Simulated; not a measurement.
System: Ta₂O₅, space group P6/mmm (No. 191), 7 atoms in the cell.

```cif
data_structure
_symmetry_space_group_name_H-M 'P 1'
_symmetry_Int_Tables_number 1
_cell_length_a 6.6194
_cell_length_b 6.6194
_cell_length_c 3.9013
_cell_angle_alpha 90.000
_cell_angle_beta 90.000
_cell_angle_gamma 120.000
_cell_volume 148.04
loop_
_atom_site_label
_atom_site_type_symbol
_atom_site_fract_x
_atom_site_fract_y
_atom_site_fract_z
_atom_site_occupancy
Ta1 Ta 0.33333 0.66667 0.50000 1
Ta2 Ta 0.66667 0.33333 0.50000 1
O1 O 0.33333 0.66667 0.00000 1
O2 O 0.00000 0.50000 0.50000 1
O3 O 0.50000 0.50000 0.50000 1
O4 O 0.50000 0.00000 0.50000 1
O5 O 0.66667 0.33333 0.00000 1
```

Computed with an electronic-structure code: DFT PBE, scalar-relativistic, plane waves, PAW, no spin polarisation, 6×6×8 k mesh, Gaussian smearing of 0.02 eV.

What does the calculation give for the electronic structure? The path is Γ–M–K–Γ–A–L–H–A|L–M|H–K.

The material is gapped. The gap along this path is 2.49 eV and indirect, from the valence-band top at A to the conduction-band bottom at Γ; the smallest direct gap is 2.98 eV, at Γ. Two bands meet at the valence-band top at A: it is doubly degenerate (spin aside). The top valence band spans 0.9 eV and the lowest conduction band 3.1 eV. The direct gaps are 3.31 eV at M, 3.50 eV at K and 4.67 eV at L.

The structure is an invented one, so it need not be a known or stable phase. Spin-orbit coupling is left out, which matters for Ta.

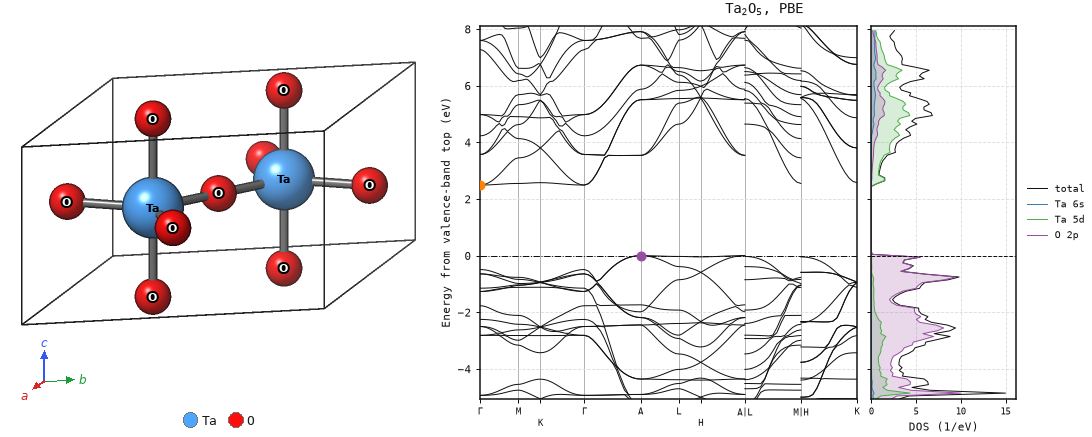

Band structure and density of states, beside the structure. Energies are counted from the top of the valence band. The partial curves are projected on Löwdin-orthogonalised atomic shells.

Run time: the PBE single point behind this (7 atoms in its input) took 30 s of wall time on 4 threads of Arm Neoverse V1, with a peak memory of 0.74 GiB. The command was `dft run input.yaml --threads 4 --pin off --max-ram 8192MiB --backend cpu --events-out ev --progress --plain --runs-dir out`. The host was shared, and the program was a development build.
